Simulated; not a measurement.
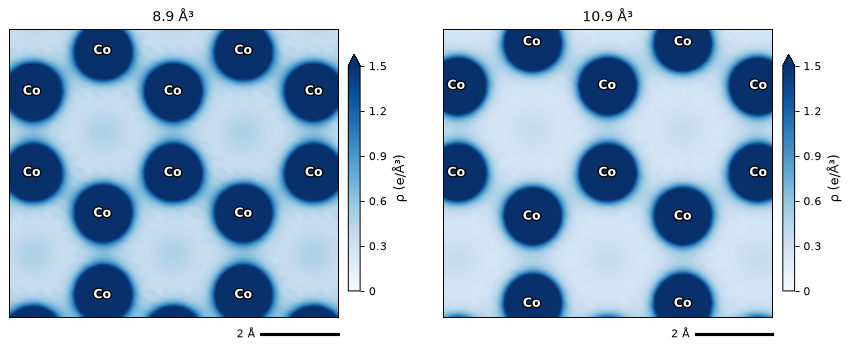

Co. The valence pseudo-density of cells scaled evenly to different volumes (given per atom above each panel), on the (001) plane of each (indices in the axes of the cell below), at one length scale and on one colour scale.

A generated structure, not necessarily the stable one; computed without spin polarisation.

Method: DFT, PBEsol, plane waves (420 eV) with PAW, scalar-relativistic.

The density is the valence pseudo-density of a PAW calculation; it isn't the true density close to the nuclei.

The largest cell:

```xyz
3
Lattice="3.9551 0.0000 0.0000 -1.9775 3.4252 0.0000 0.0000 0.0000 2.4225" Properties=species:S:1:pos:R:3 pbc="T T T"
Co    0.0000    0.0000    0.0000
Co    0.0000    2.2835    1.2112
Co    1.9776    1.1417    1.2112
```

| volume (Å³/atom) | Co–Co contact in the plane (Å) | ρ at its midpoint (e/Å³) | pressure (GPa) | 
| --- | --- | --- | --- |
| 8.91 | 2.133 | 0.644 | 47.0 | 
| 9.32 | 2.165 | ? | ? | 
| 10.94 | 2.284 | 0.484 | −17.4 | 

> What values belong in the row with question marks?

Over the known rows ln ρ falls by 1.89 per Å of Co–Co distance (the line through the two), which gives 0.606 e/Å³ at 2.165 Å; the calculation gives 0.606 e/Å³. For the pressure, a straight line in volume between the neighbouring rows gives 34.0 GPa; the calculation gives 27.6, lower because pressure rises ever faster on compression.

Run times: 3 timed runs behind this (PBEsol equation of state; inputs of 3 atoms) took 4 to 4.5 s of wall time each, on 2 threads of Arm Neoverse V1. The hosts were shared, and the program was a development build.
